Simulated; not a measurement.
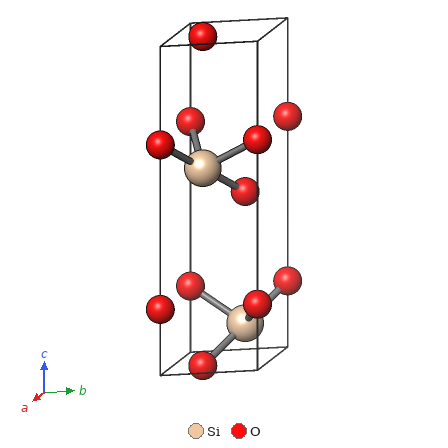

System: SiO₂, space group P6_3mc (No. 186) (cell built by us, not taken from a database). The picture shows the cell.

Input file:
```
crystal:
  lattice:
    - [2.6869679503, 0.0, 0.0]
    - [-1.3434839752, 2.3269825041, 0.0]
    - [0.0, 0.0, 9.171493105]
  atoms:
    - { symbol: Si, position: [0.3333333333, 0.6666666667, 0.101114011] }
    - { symbol: Si, position: [0.6666666667, 0.3333333333, 0.601114011] }
    - { symbol: O, position: [0.0, 0.0, 0.2008763838] }
    - { symbol: O, position: [0.6666666667, 0.3333333333, 0.0012939452] }
    - { symbol: O, position: [0.0, 0.0, 0.7008763838] }
    - { symbol: O, position: [0.3333333333, 0.6666666667, 0.5012939452] }
basis:
  ecutwfc: 420
kpoints:
  mp_grid: { grid: [12, 12, 4] }
hamiltonian:
  xc: pbe
  dispersion: d3bj
scf:
  occupations: { method: fixed }
output:
  eigenvalues: true
phonons:
  method: dfpt
  dielectric: true
  rigid_motions: translations
  eigenvectors: true
  qmesh: [3, 3, 1]
  temperatures: { t_max: 1000, t_step: 100 }
  qpath:
    path:
      - [[0.0, 0.0, 0.0], [0.5, 0.0, 0.0], [0.33333333, 0.33333333, 0.0], [0.0, 0.0, 0.0], [0.0, 0.0, 0.5], [0.5, 0.0, 0.5], [0.33333333, 0.33333333, 0.5], [0.0, 0.0, 0.5]]
      - [[0.5, 0.0, 0.5], [0.5, 0.0, 0.0]]
      - [[0.33333333, 0.33333333, 0.5], [0.33333333, 0.33333333, 0.0]]
    npoints: 8
```

Launched with:
```bash
dft run input.yaml --threads 1 --pin off --max-ram 2560MiB --backend cpu --events-out ev --progress --plain --runs-dir out
```

Calculation: harmonic phonon frequencies at the irreducible points of a q mesh with atoms at rest in the given cell, q in fractions of the reciprocal cell vectors, no long-range term at q = 0, imaginary frequencies are negative, the first points where there are many; plane waves with PAW datasets. Level: PBE with D3(BJ), no spin polarisation.

wave cutoff 420 eV; k mesh 12×12×4; occupations fixed; pressure 0 GPa; phonon method linear response; q mesh 3×3×1.

Predict the phonon frequencies at several wave vectors (in fractions of the reciprocal vectors of the given cell).

No frequency is imaginary, so the structure is stable to these displacements at the wave vectors computed. The highest mode among the wave vectors computed lies at 943.0 cm⁻¹, at (0 0 0) (at the zone centre itself the field of polar modes is left out).

```json
{"at": "(0 0 0)", "frequency (cm⁻¹)": "0.0"}
{"at": "(0 0 0)", "frequency (cm⁻¹)": "0.0"}
{"at": "(0 0 0)", "frequency (cm⁻¹)": "0.0"}
{"at": "(0 0 0)", "frequency (cm⁻¹)": "34.3"}
{"at": "(0 0 0)", "frequency (cm⁻¹)": "34.3"}
{"at": "(0 0 0)", "frequency (cm⁻¹)": "82.6"}
{"at": "(0 0 0)", "frequency (cm⁻¹)": "537.0"}
{"at": "(0 0 0)", "frequency (cm⁻¹)": "537.0"}
{"at": "(0 0 0)", "frequency (cm⁻¹)": "538.5"}
{"at": "(0 0 0)", "frequency (cm⁻¹)": "538.5"}
{"at": "(0 0 0)", "frequency (cm⁻¹)": "555.8"}
{"at": "(0 0 0)", "frequency (cm⁻¹)": "555.8"}
{"at": "(0 0 0)", "frequency (cm⁻¹)": "556.9"}
{"at": "(0 0 0)", "frequency (cm⁻¹)": "556.9"}
{"at": "(0 0 0)", "frequency (cm⁻¹)": "685.9"}
{"at": "(0 0 0)", "frequency (cm⁻¹)": "693.3"}
{"at": "(0 0 0)", "frequency (cm⁻¹)": "835.8"}
{"at": "(0 0 0)", "frequency (cm⁻¹)": "943.0"}
{"at": "(0 0.33 0)", "frequency (cm⁻¹)": "214.0"}
{"at": "(0 0.33 0)", "frequency (cm⁻¹)": "221.6"}
{"at": "(0 0.33 0)", "frequency (cm⁻¹)": "312.9"}
{"at": "(0 0.33 0)", "frequency (cm⁻¹)": "315.7"}
{"at": "(0 0.33 0)", "frequency (cm⁻¹)": "461.7"}
{"at": "(0 0.33 0)", "frequency (cm⁻¹)": "466.3"}
{"at": "(0 0.33 0)", "frequency (cm⁻¹)": "480.9"}
{"at": "(0 0.33 0)", "frequency (cm⁻¹)": "483.6"}
{"at": "(0 0.33 0)", "frequency (cm⁻¹)": "583.2"}
{"at": "(0 0.33 0)", "frequency (cm⁻¹)": "605.1"}
{"at": "(0 0.33 0)", "frequency (cm⁻¹)": "625.0"}
{"at": "(0 0.33 0)", "frequency (cm⁻¹)": "626.6"}
{"at": "(0 0.33 0)", "frequency (cm⁻¹)": "678.2"}
{"at": "(0 0.33 0)", "frequency (cm⁻¹)": "684.4"}
{"at": "(0 0.33 0)", "frequency (cm⁻¹)": "707.7"}
{"at": "(0 0.33 0)", "frequency (cm⁻¹)": "718.1"}
{"at": "(0 0.33 0)", "frequency (cm⁻¹)": "851.8"}
{"at": "(0 0.33 0)", "frequency (cm⁻¹)": "890.2"}
{"at": "(0.33 0.33 0)", "frequency (cm⁻¹)": "289.9"}
{"at": "(0.33 0.33 0)", "frequency (cm⁻¹)": "289.9"}
{"at": "(0.33 0.33 0)", "frequency (cm⁻¹)": "454.8"}
{"at": "(0.33 0.33 0)", "frequency (cm⁻¹)": "459.6"}
{"at": "(0.33 0.33 0)", "frequency (cm⁻¹)": "459.6"}
{"at": "(0.33 0.33 0)", "frequency (cm⁻¹)": "464.0"}
{"at": "(0.33 0.33 0)", "frequency (cm⁻¹)": "541.6"}
{"at": "(0.33 0.33 0)", "frequency (cm⁻¹)": "541.6"}
{"at": "(0.33 0.33 0)", "frequency (cm⁻¹)": "640.8"}
{"at": "(0.33 0.33 0)", "frequency (cm⁻¹)": "644.5"}
{"at": "(0.33 0.33 0)", "frequency (cm⁻¹)": "644.5"}
{"at": "(0.33 0.33 0)", "frequency (cm⁻¹)": "648.9"}
{"at": "(0.33 0.33 0)", "frequency (cm⁻¹)": "694.7"}
{"at": "(0.33 0.33 0)", "frequency (cm⁻¹)": "694.7"}
{"at": "(0.33 0.33 0)", "frequency (cm⁻¹)": "723.8"}
{"at": "(0.33 0.33 0)", "frequency (cm⁻¹)": "726.7"}
{"at": "(0.33 0.33 0)", "frequency (cm⁻¹)": "726.7"}
{"at": "(0.33 0.33 0)", "frequency (cm⁻¹)": "729.7"}
```

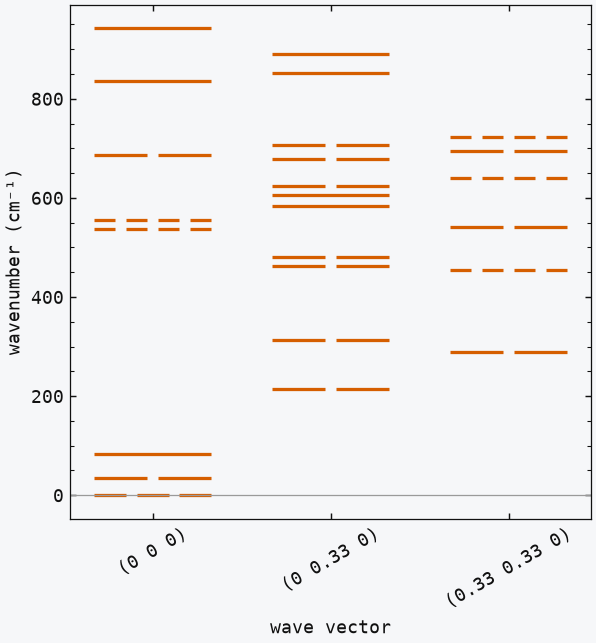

Imaginary frequencies are drawn as negative.

Timing: the PBE+D3(BJ) phonon run behind this took 9.4 min of wall time on one thread of Intel Xeon Platinum 8488C (Sapphire Rapids), with a peak memory of 1.2 GiB. The host was shared, and the program was a development build.
